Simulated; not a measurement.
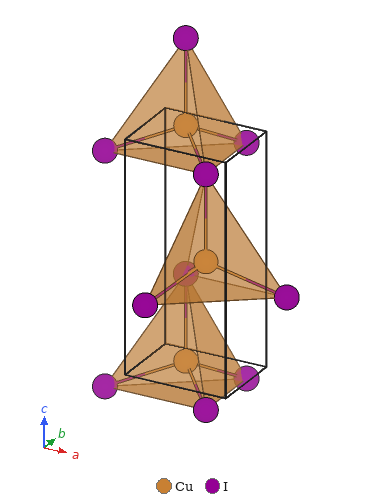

The image is a polyhedral drawing of a crystal, viewed slightly off an axis. The edges of the conventional unit cell are marked. Some neighbours outside the box are added.

CuI, wurtzite, space group P6_3mc (No. 186), a = 4.232 Å, b = 4.232 Å, c = 7.020 Å, α = 90.00°, β = 90.00°, γ = 120.00°. Provenance: a structure type filled with these elements by a generator (whether the compound takes this form wasn't checked). The cell was then strained or its atoms displaced on purpose. An electronic-structure calculation with the program was run on it.

This one geometry was computed with an electronic-structure code (DFT, plane waves, PAW) at three levels of theory: r2SCAN, HSE06 and PBE. It was relaxed with r2SCAN and then strained.

How does the band gap change with the level of theory?

PBE: a gap of 1.21 eV, direct; r2SCAN: a gap of 1.72 eV, direct; HSE06: a gap of 2.71 eV, direct.

Collect the results in a table.

| level | cutoff (eV) | k-mesh of the run's cell | gap (eV) | pressure (GPa) |
| --- | --- | --- | --- | --- |
| r2SCAN | 500 | 12×12×4 | 1.72 | 0.1 |
| HSE06 | 420 | 6×6×4 | 2.71 | 1.6 |
| PBE | 420 | 12×12×4 | 1.21 | 1.3 |

Gaps are taken on the k-mesh, the band path or extra points of each run.

Wall-clock times with 4 atoms in the input: PBE single point, 14 s; r2SCAN single point, 33 s; HSE06 single point, 3.9 min. They ran on 4 threads (processor not recorded). The times give a sense of scale, and aren't a controlled comparison. The program was a development build.
